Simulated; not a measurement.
## Electronic structure of BP in real space

```yaml
crystal:
  lattice:
    - [3.25463, 0.00000, 0.00000]
    - [0.00000, -5.52665, 0.00000]
    - [0.00000, 0.00000, -5.29537]
  atoms:
    - { symbol: B, position: [0.00000, 0.66725, 0.99995] }
    - { symbol: B, position: [0.50000, 0.16725, 0.99995] }
    - { symbol: B, position: [0.50000, 0.83275, 0.49995] }
    - { symbol: B, position: [0.00000, 0.33275, 0.49995] }
    - { symbol: P, position: [0.00000, 0.66724, 0.62505] }
    - { symbol: P, position: [0.50000, 0.16724, 0.62505] }
    - { symbol: P, position: [0.50000, 0.83276, 0.12505] }
    - { symbol: P, position: [0.00000, 0.33276, 0.12505] }
```

Space group Cmc2₁; started from the wurtzite prototype, which need not be the ambient phase; changed on purpose from its base cell (uniaxial x strain +2.0%); computed pressure about −5 GPa in this cell.

The calculation used an electronic-structure code, DFT, HSE06, plane waves, PAW.

In a PAW calculation such maps are meaningful between the atoms, not at the nuclei.

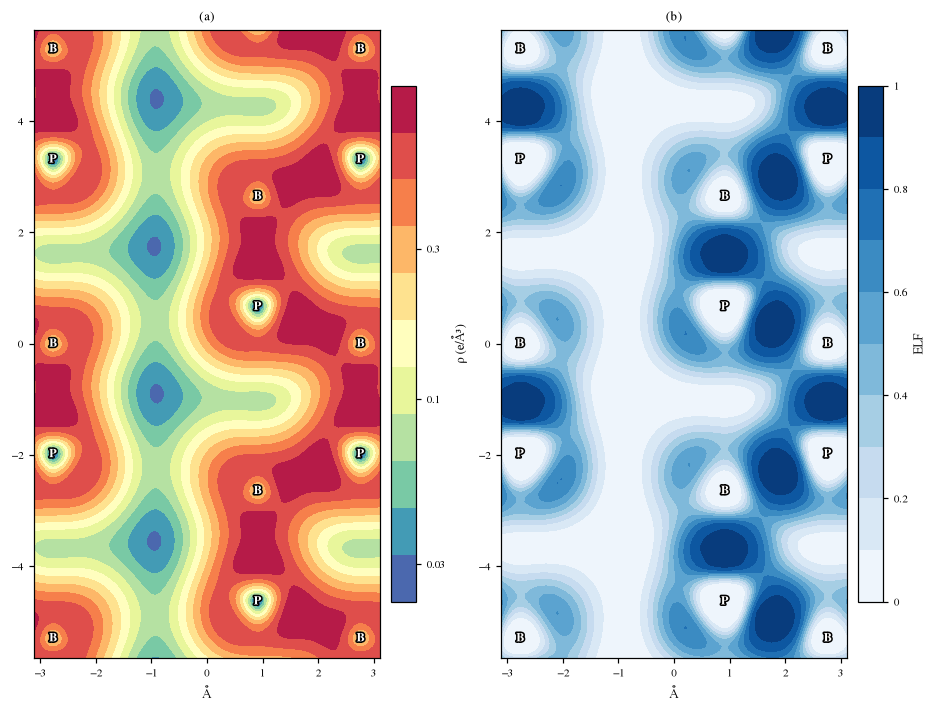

Figure 1. (a) valence electron density; (b) ELF on the (100) plane of the conventional cell.

Q: Describe what can be read from this map.

A: The section cuts through B and P sites. B–P (1.99 Å): the density is about 0.88 e/Å³ at the midpoint; the ELF peaks at about 1 between the atoms (localised, covalent bonding). Between the atoms the lowest density in this plane is 0.03 e/Å³.

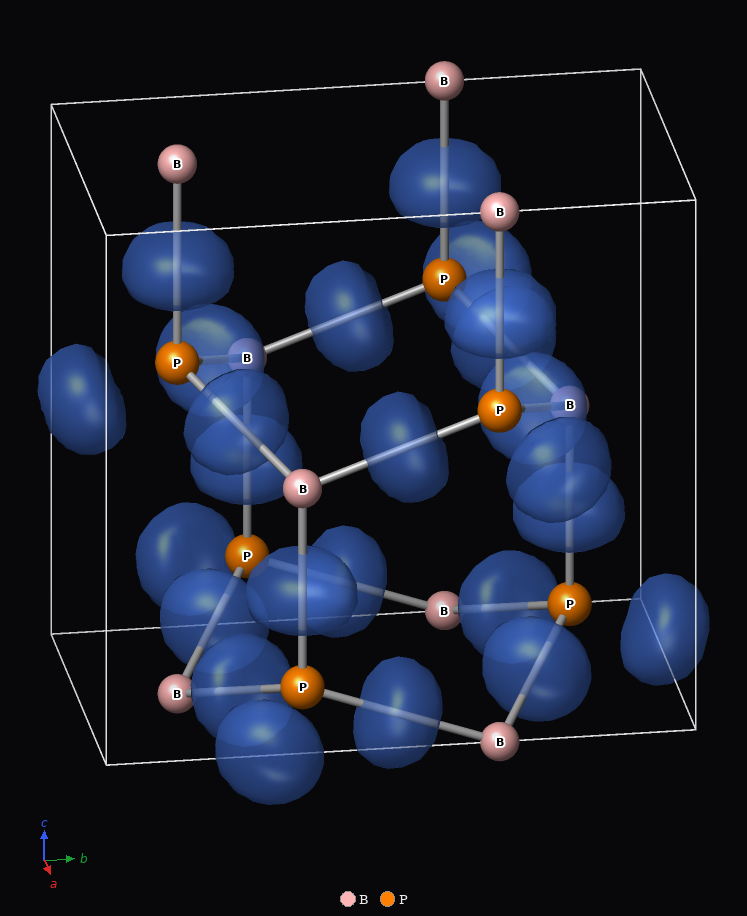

Figure 2. Isosurface of the electron localisation function at 0.85 (blue), seen at an oblique angle. Core shells and regions of very low density are left out. Sticks mark near contacts.

Q: Identify the bonds, lone pairs and shells in this picture.

A: The ELF exceeds this value in 16 regions between bonded B–P atoms (shared pairs), counted in one cell of 8 atoms. Any copies at cell faces, edges or corners count once. Along the contacts the grid gives the following. B–P (1.96 Å): the ELF peaks at about 0.95 between the atoms; a covalent bond.

Q: Does the calculation give a band gap?

A: It is gapped, with a Kohn–Sham gap of 1.6 eV at the computed k-points, an upper bound to the gap of this method.

Timing: the HSE06 single point behind this (4 atoms in its input) took 42 s (wall time) on 4 threads of Intel Xeon at 2.7 GHz, with a peak memory of 1.2 GiB. Command: `dft run input.yaml --threads 4 --pin off --max-ram 4608MiB --backend cpu --events-out ev --progress --plain --runs-dir out`. The host was shared, so the time is rough. The program was a development build.
